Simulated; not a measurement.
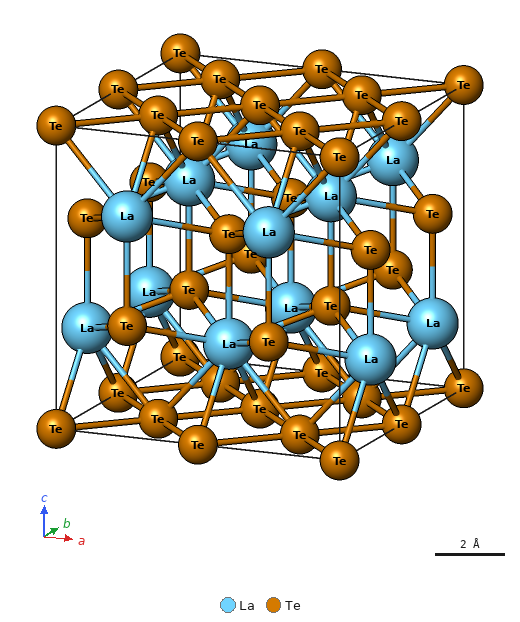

Fig. 1: The structure as given in the input (ball-and-stick view of the cell of the calculation, seen slightly off an axis). An atom can appear more than once, as a periodic image.

**LaTe2: single-point calculation (part 1 of 2)**

System: LaTe2 (P4/nmm, 24 atoms in the cell).
Method: DFT PBEsol, scalar-relativistic, plane waves, PAW, no spin polarisation.

The structure was built on a prototype by a generator; it need not be a known phase. It belongs to a series of runs on one base structure; here: the perfect crystal in a cell of 24 atoms.

## Input
```yaml
crystal:
  lattice:
    - [0.0, 8.9859301439, 0.0]
    - [-8.9859301439, 0.0, 0.0]
    - [0.0, 0.0, 9.1136170453]
  atoms:
    - { symbol: La, position: [0.0, 0.25, 0.2735761781] }
    - { symbol: La, position: [0.5, 0.25, 0.2735761781] }
    - { symbol: La, position: [0.0, 0.75, 0.2735761781] }
    - { symbol: La, position: [0.5, 0.75, 0.2735761781] }
    - { symbol: La, position: [0.25, 0.5, 0.7264238219] }
    - { symbol: La, position: [0.75, 0.5, 0.7264238219] }
    - { symbol: La, position: [0.25, 1.0, 0.7264238219] }
    - { symbol: La, position: [0.75, 1.0, 0.7264238219] }
    - { symbol: Te, position: [0.5, 0.25, 0.6347673574] }
    - { symbol: Te, position: [0.0, 0.25, 0.6347673574] }
    - { symbol: Te, position: [0.5, 0.75, 0.6347673574] }
    - { symbol: Te, position: [0.0, 0.75, 0.6347673574] }
    - { symbol: Te, position: [0.25, 0.0, 0.3652326426] }
    - { symbol: Te, position: [0.75, 0.0, 0.3652326426] }
    - { symbol: Te, position: [0.25, 0.5, 0.3652326426] }
    - { symbol: Te, position: [0.75, 0.5, 0.3652326426] }
    - { symbol: Te, position: [0.0, 0.5, 0.0] }
    - { symbol: Te, position: [0.5, 0.5, 0.0] }
    - { symbol: Te, position: [0.0, 1.0, 0.0] }
    - { symbol: Te, position: [0.5, 1.0, 0.0] }
    - { symbol: Te, position: [0.25, 0.25, 0.0] }
    - { symbol: Te, position: [0.75, 0.25, 0.0] }
    - { symbol: Te, position: [0.25, 0.75, 0.0] }
    - { symbol: Te, position: [0.75, 0.75, 0.0] }
basis:
  ecutwfc: 420
  xc_grid: 2
kpoints:
  mp_grid: { grid: [3, 3, 2], shift: [0.0, 0.0, 0.5] }
hamiltonian:
  xc: pbesol
scf:
  occupations: { method: gaussian, width: 0.05 }
output:
  forces: true
  stress: true
  eigenvalues: true
  write_density: true
  write_potential: true
  elf: true
  volumetric_format: npy
```

Hardware: 8 threads of Intel Xeon @ 2.50GHz (Skylake/Cascade Lake), 32 GiB of memory available, shared host.

Command:
```bash
dft run input.yaml --threads 8 --pin off --max-ram 14336MiB --backend cpu --events-out ev --progress --plain --runs-dir out
```

## What the program printed
```
Engine: dft, x86_64-unknown-linux-gnu
Pseudopotentials: kind: paw
Pseudopotential: La, paw, valence charge 11, recommended cutoff 420 eV (normal), La.paw
Pseudopotential: Te, paw, valence charge 16, recommended cutoff 420 eV (normal), Te.paw
Functional definition: PBEsol
  exchange = pbesol_x
  correlation = pbesol_c
Crystal: 24 atoms, lattice volume = 735.897 Å³
Basis set: ecut = 420 eV, 14371 PW (Γ), exchange–correlation on 128×128×128 points (8 copies of the dense FFT grid, shifted against one another)
Bands: 207, of which v1, the nominal top of the filled ones, is band 172 counted from 1 (171 counted from 0)
Symmetry: 64 space group operations
Space group: P4/nmm (ITA 129), of the structure as read, at distance tolerance 9.0e-5 Å
k-points: 3 of 18
Non-local potential: La, projectors of the file, l = 0: 3, l = 1: 2, l = 2: 2, l = 3: 3
Non-local potential: Te, projectors of the file, l = 0: 2, l = 1: 2, l = 2: 2, l = 3: 2
PAW form: soft (Blöchl's): semilocal exchange-correlation on the pseudo side does not see the compensation charge
PAW frozen core: La, regenerated for the run's functional, and the local potential with it (the file was generated under x = pbe(κ = 0.804, μ = 0.2195149727645171), c = pbe(β = 0.06672455060314922))
PAW frozen core: Te, regenerated for the run's functional, and the local potential with it (the file was generated under x = pbe(κ = 0.804, μ = 0.2195149727645171), c = pbe(β = 0.06672455060314922))
PAW one-centre angular grid: La, 590 points (default); XC on 64 Gauss nodes
PAW one-centre angular grid: Te, 590 points (default); XC on 64 Gauss nodes
Initial density: superposition of atomic densities (neutral atoms: chi_scale 0, normalization atom), corrected by the library's trained network
Initial wavefunctions: pseudopotential atomic-orbital guess
Functional: x = pbesol(κ = 0.804, μ = 0.12345679012345678), c = pbesol(β = 0.046)
SCF iter   1: F=—  HF=-159748.500305 eV  |F-HF|=—  |Δ(HF+E_count)|=         —  Δρ=3.96e-3  dr2=8.08e-2  ethr=1.77e-3  ⟨swp⟩=9.7  Hψ=2634  notcnv=0
preconditioner: auto → Resta (q_TF=auto, 2.404 Å⁻¹)  ε∞=4.3  [insulator: Δε(μ)=0.117 eV  Ē_g=9.832 eV  σ=0.050 eV  W_gap=0.74  n_scr=170 (ndim 8)  ℏωp=17.7 eV  f_vac=0.000  D(μ)=8.35/eV (n_scr^D=32)  ε∞_Penn≈4.3]
SCF iter   2: F=—  HF=-159748.474041 eV  |F-HF|=—  |Δ(HF+E_count)|=   2.63e-2  Δρ=2.17e-3  dr2=1.71e-2  ethr=2.35e-5  ⟨swp⟩=2.7  Hψ=1008  notcnv=0  defer=32
SCF iter   3: F=—  HF=-159748.480963 eV  |F-HF|=—  |Δ(HF+E_count)|=   6.92e-3  Δρ=4.38e-4  dr2=1.49e-3  ethr=4.97e-6  ⟨swp⟩=2.0  Hψ=1049  notcnv=0  defer=32
SCF iter   4: F=—  HF=-159748.480816 eV  |F-HF|=—  |Δ(HF+E_count)|=   1.47e-4  Δρ=1.69e-4  dr2=1.77e-4  ethr=4.32e-7  ⟨swp⟩=2.0  Hψ=953  notcnv=0  defer=32
SCF iter   5: F=—  HF=-159748.480837 eV  |F-HF|=—  |Δ(HF+E_count)|=   2.12e-5  Δρ=3.76e-5  dr2=1.58e-5  ethr=5.14e-8  ⟨swp⟩=2.0  Hψ=768  notcnv=0  defer=32
SCF iter   6: F=—  HF=-159748.481231 eV  |F-HF|=—  |Δ(HF+E_count)|=   3.94e-4  Δρ=1.37e-5  dr2=1.77e-6  ethr=4.60e-9  ⟨swp⟩=2.0  Hψ=810  notcnv=0  defer=32
SCF iter   7: F=—  HF=-159748.481232 eV  |F-HF|=—  |Δ(HF+E_count)|=   6.18e-7  Δρ=3.28e-6  dr2=1.04e-7  ethr=5.16e-10  ⟨swp⟩=2.0  Hψ=696  notcnv=0  defer=32
SCF iter   8: F=-159748.481232 eV  HF=-159748.481232 eV  |F-HF|=2.04e-10  |Δ(HF+E_count)|=   5.91e-8  Δρ=6.74e-7  dr2=3.43e-9  ethr=2.91e-11  ⟨swp⟩=19.3  Hψ=4899  notcnv=0
SCF 1 converged in 8 iterations: F = -159748.481232 eV  dr2 = 3.43e-9
  greatest PAW one-centre occupation: 0.998 electrons in one spin orbital (limit 2), on the Te atom at site 23 (counted from 0), in its partial waves of l = 2
SCF converged after 8 iterations
Free energy (F): -159748.481232 eV
Harris-Foulkes:  -159748.481232 eV  (|F-HF|=2.04e-10)
Internal energy: -159748.470837 eV  (E = F + TS)
E sigma→0 (E₀):  -159748.476035 eV
Entropy (-TS):   -0.010395 eV (-0.433 meV/atom)
Fermi energy:    11.445834 eV
--- Per-component energies (eV) ---
  E_band       = -3897.297128
  E_kinetic    = 4440.069390
  E_local      = -21749.993867  (includes V_loc(G=0)·N_el)
  E_nonlocal   = -4133.775441
  E_hartree    = 13515.070450
  E_xc         = -3092.378798
  E_vxc        = -2860.558270  (∫ρ·V_xc dr)
  E_paw        = -115998.714092  (= ΣΔE_a)
  E_vpaw       = -6623.179652  (= ΣTr[D̂ρ^β])
  E_aug_tail   = -0.002806  (compensation charges beyond the density's cutoff)
  E_ewald      = -32736.098792
  E_core_change = 7.353119  (= ΣΔE_core)
  E_smearing   = -0.010395  (= −TS)
  E_closure    = -0.000000  (closes the sum)
  Σ components = -159748.481232   (vs F -159748.481232, Δ=0.00e0)
--- Forces (eV/Å), atoms counted from 1 ---
  atom   1  La     0.00000000    -0.00000000     0.01957784
  atom   2  La     0.00000000    -0.00000000     0.01957784
  atom   3  La     0.00000000    -0.00000000     0.01957784
  atom   4  La    -0.00000000     0.00000000     0.01957784
  atom   5  La     0.00000000    -0.00000000    -0.01957784
  atom   6  La    -0.00000000     0.00000000    -0.01957784
  atom   7  La     0.00000000    -0.00000000    -0.01957784
  atom   8  La     0.00000000     0.00000000    -0.01957784
  atom   9  Te     0.00000000     0.00000000     0.00729689
  atom  10  Te     0.00000000     0.00000000     0.00729689
  atom  11  Te     0.00000000     0.00000000     0.00729689
  atom  12  Te    -0.00000000     0.00000000     0.00729689
  atom  13  Te    -0.00000000     0.00000000    -0.00729689
  atom  14  Te     0.00000000     0.00000000    -0.00729689
  atom  15  Te     0.00000000     0.00000000    -0.00729689
  atom  16  Te     0.00000000    -0.00000000    -0.00729689
  atom  17  Te     0.00000000     0.00000000    -0.00000000
  atom  18  Te    -0.00000000     0.00000000    -0.00000000
  atom  19  Te     0.00000000     0.00000000     0.00000000
  atom  20  Te    -0.00000000     0.00000000    -0.00000000
  atom  21  Te     0.00000000     0.00000000    -0.00000000
  atom  22  Te     0.00000000    -0.00000000    -0.00000000
  atom  23  Te     0.00000000     0.00000000    -0.00000000
  atom  24  Te     0.00000000     0.00000000     0.00000000
  max |Σ_I F_I| component: 1.50e-17 eV/Å
--- Stress (GPa, compression-positive) ---
        0.101181      -0.000000       0.000000
       -0.000000       0.101181       0.000000
       -0.000000      -0.000000      -0.231054
  P = ⅓ Tr σ = -0.0096 GPa (-0.096 kbar)
--- Band table (eV) ---
  k-point 0: bands = ["-25.8779", "-25.8497", "-25.8346", "-25.8346", "-25.8308", "-25.8308", "-25.8308", "-25.8308", "-25.8300", "-25.8300", "-25.8282", "-25.8282", "-25.8282", "-25.8282", "-25.8132", "-25.7776", "-25.7503", "-25.7503", "-25.7480", "-25.7480", "-25.7400", "-25.7400", "-25.7400", "-25.7400", "-25.7395", "-25.7395", "-25.7395", "-25.7395", "-25.7311", "-25.7311", "-25.7296", "-25.7296", "-25.7227", "-25.7044", "-25.7044", "-25.7044", "-25.7044", "-25.6979", "-25.6979", "-25.6866",
      "-24.9646", "-24.9646", "-24.9635", "-24.9629", "-24.9629", "-24.9629", "-24.9629", "-24.9615", "-24.9497", "-24.9486", "-24.9485", "-24.9485", "-24.9485", "-24.9485", "-24.9478", "-24.9478", "-24.9303", "-24.9303", "-24.9299", "-24.9299", "-24.9298", "-24.9291", "-24.9291", "-24.9291", "-24.9291", "-24.9286", "-24.9286", "-24.9286", "-24.9286", "-24.9279", "-24.9279", "-24.9279", "-24.9279", "-24.9276", "-24.9276", "-24.9275", "-24.9275", "-24.9274", "-24.9274", "-24.9273",
      "-21.6023", "-21.5976", "-21.5912", "-21.5912", "-21.5912", "-21.5912", "-21.5805", "-21.5805", "-5.5809", "-5.5809", "-5.5809", "-5.5809", "-5.5702", "-5.4871", "-5.4871", "-5.4469", "-5.4469", "-5.4009", "-5.4009", "-5.4009", "-5.4009", "-5.3998", "-5.3658", "-5.3658", "-5.2929", "-5.2929", "-5.2771", "-5.2771", "-5.2506", "-5.2506", "-5.2506", "-5.2506", "-1.6596", "-0.2894", "-0.2894", "-0.2894", "-0.2894", "0.0590", "0.0590", "0.2076",
      "0.6202", "0.6202", "0.7277", "0.9058", "0.9058", "0.9058", "0.9058", "1.8804", "5.4591", "5.4591", "6.8493", "6.8878", "6.8878", "7.0322", "7.0322", "7.0322", "7.0322", "7.8144", "7.8144", "8.2275", "8.2789", "8.2789", "8.3782", "8.3782", "8.3782", "8.3782", "8.4340", "8.4340", "8.4340", "8.4340", "8.9946", "9.0344", "9.0344", "9.0344", "9.0344", "9.0535", "9.0535", "9.1141", "9.1141", "9.1699",
      "9.1699", "9.1699", "9.1699", "9.6556", "9.6556", "10.0702", "10.0702", "10.0702", "10.0702", "10.2987", "10.2987", "10.4512", "11.3057", "12.1793", "12.1793", "12.4747", "12.5268", "12.8466", "12.8466", "12.8466", "12.8466", "12.8509", "12.8509", "12.9191", "12.9191", "12.9594", "12.9594", "12.9594", "12.9594", "12.9798", "12.9798", "13.0024", "13.0024", "13.0056", "13.0263", "13.0451", "13.0451", "13.0451", "13.0451", "13.0572",
      "13.0572", "13.0801", "13.0801", "13.1035", "13.1214", "13.1708", "13.1708"]
```

Time and hardware: the PBEsol single point behind this (24 atoms in its input) took 8.8 s of wall time on 8 threads of Intel Xeon Platinum 8259CL (Skylake/Cascade Lake). The machine was shared, and the program was a development build.
